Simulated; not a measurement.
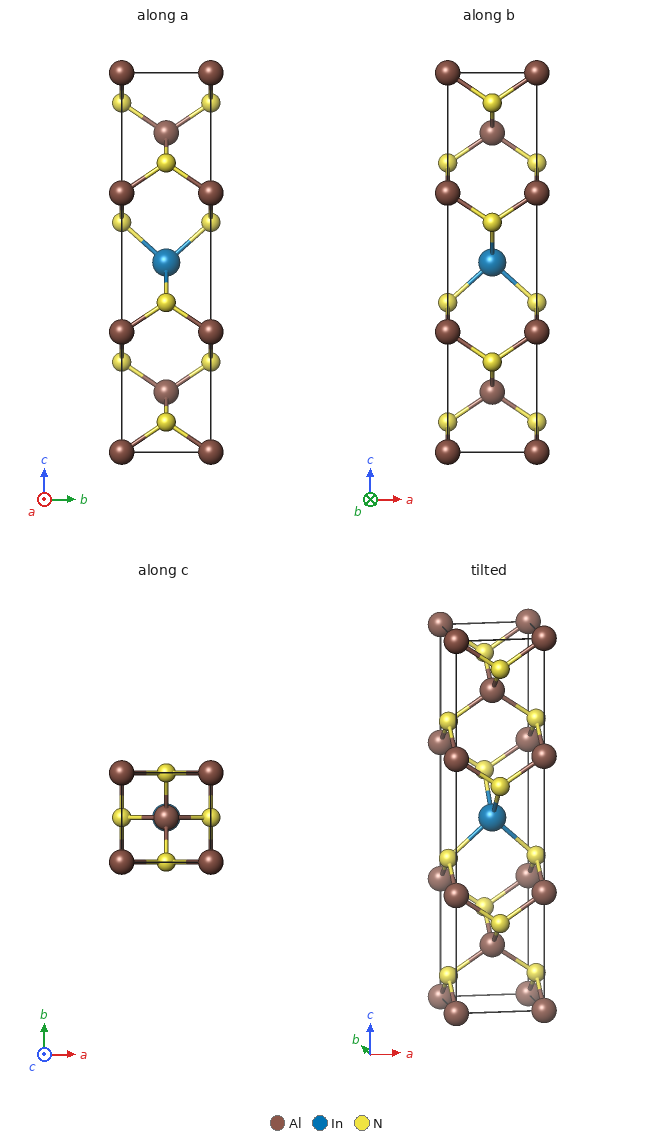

Structure drawing (ball-and-stick), viewed along the a axis, along the b axis, along the c axis and slightly off an axis. Lines trace the edges of the conventional unit cell.

Lattice parameters: a = 3.185 Å, b = 3.185 Å, c = 13.546 Å, α = 90.00°, β = 90.00°, γ = 90.00°. Put a along x and b in the xy plane.

Question: Convert the drawing into a POSCAR file, with free fractional coordinates to two decimals.

Answer:
```
Al In N
1.0
     3.185    0.000    0.000
     0.000    3.185    0.000
     0.000    0.000   13.546
Al In N
5 1 6
Direct
  0.50 0.50 0.84
  0.00 0.00 0.00
  0.50 0.50 0.16
  0.00 0.00 0.32
  0.00 0.00 0.68
  0.50 0.50 0.50
  0.00 0.50 0.08
  0.50 0.00 0.24
  0.00 0.50 0.39
  0.50 0.00 0.61
  0.00 0.50 0.76
  0.50 0.00 0.92
```

Starting structure: a structure type filled with these elements by a generator (whether the compound takes this form wasn't checked). Earlier steps of the study may have refined or changed the cell and positions. It went into a calculation with the program.

Cost: a run of the PBE single point behind this (12 atoms in its input) took 2 min (wall time) on one thread of Arm Neoverse V1, with a peak memory of 0.65 GiB. The host was shared with other jobs. The program was a development build.
